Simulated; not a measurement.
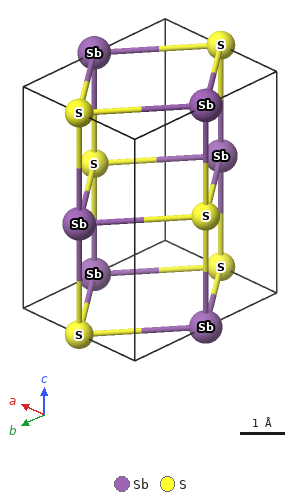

Normal modes of solid SbS (a generated structure), space group Immm (No. 71), at the zone centre. A ball-and-stick model of the conventional cell (2 times the calculation's cell), seen from a free direction. Lengths and directions refer to the drawn axes.

Theory: DFT PBE, scalar-relativistic, plane waves, PAW. (plane-wave cutoff 420 eV; k-point mesh 20 × 20 × 20; occupations fermi dirac; smearing width 0.15 eV; no spin polarisation)

The frequencies depend somewhat on the k-mesh and the smearing.

Give the spectrum at this point.

Answer. The calculation's cell holds 2 atoms, so there are 3 optical modes, in 3 levels. The optical modes span B₃u + B₂u + B₁u. No level is unstable.

| level | symmetry | frequency (cm⁻¹) | activity |
| --- | --- | --- | --- |
| 1 | B₃u | 77 | infrared-active |
| 2 | B₂u | 109 | infrared-active |
| 3 | B₁u | 122 | infrared-active |

In this calculation the crystal has no gap, so free carriers would screen its infrared response.

The displacement patterns:

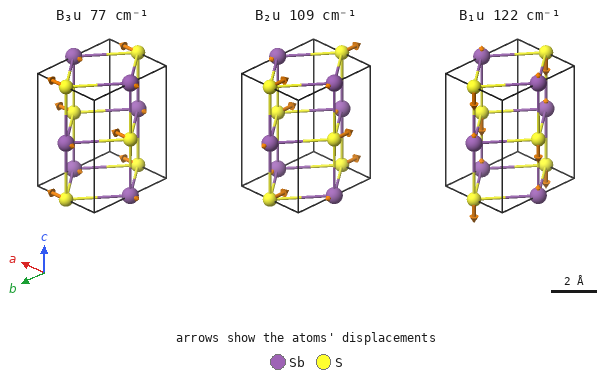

Time and hardware: the PBE phonon run behind this took 18 min of wall time on one thread of AMD EPYC (Zen 3), with a peak memory of 1.9 GiB. The command was `dft run input.yaml --threads 1 --pin off --max-ram 2560MiB --backend cpu --events-out ev --progress --plain --runs-dir out`. The host was shared, and the program was a development build.
